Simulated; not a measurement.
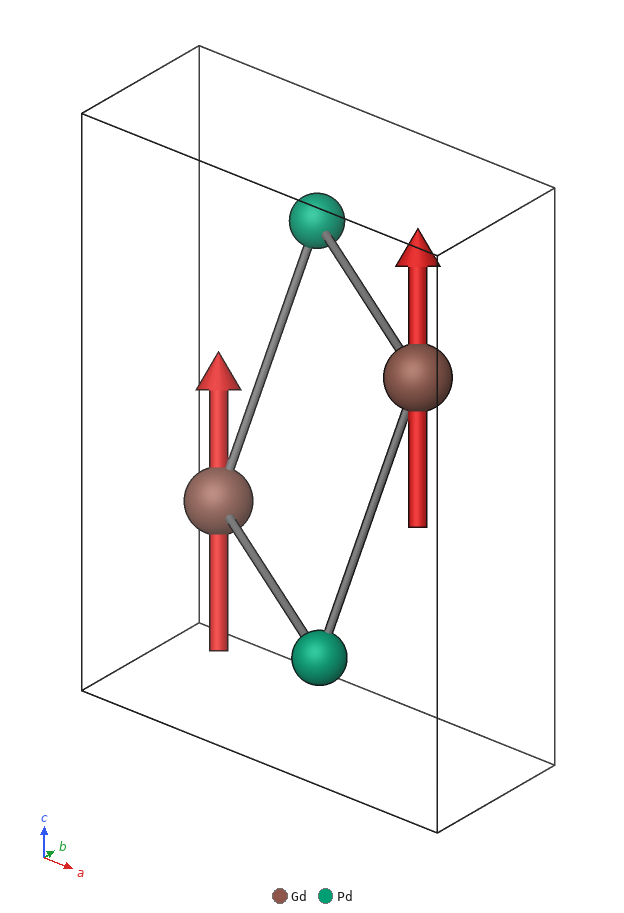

View slightly off an axis, drawn as a ball-and-stick model. The outline marks the cell (the run's own, in a reduced setting). Arrows are the site magnetic moments above 0.25 μB; longer means larger, and red and blue are up and down (without spin-orbit coupling the axis itself is arbitrary).

This is the state reached for GdPd. Calculation details: unnamed code, DFT PBE, scalar-relativistic, plane waves, PAW; plane waves up to 420 eV, k-points about 0.19 Å⁻¹ apart, Gaussian smearing of 0.05 eV, collinear spins.

### Characterise the magnetic order.

Ferromagnetic (within this cell). Site moments: 2 Gd +7.0 μB. The net spin moment of the whole cell is 14.3 μB, including what lies between the atoms and on sites without an arrow.

The cell started as a structure type known for this compound. This is the structure after a relaxation with DFT PBE, scalar-relativistic, plane waves, PAW.

Time and hardware: the PBE cell relaxation behind this (4 atoms in its input) took 13 min of wall time on 2 threads of Arm Neoverse V1, with a peak memory of 1.1 GiB. The host was shared with other jobs. The program was a development build.
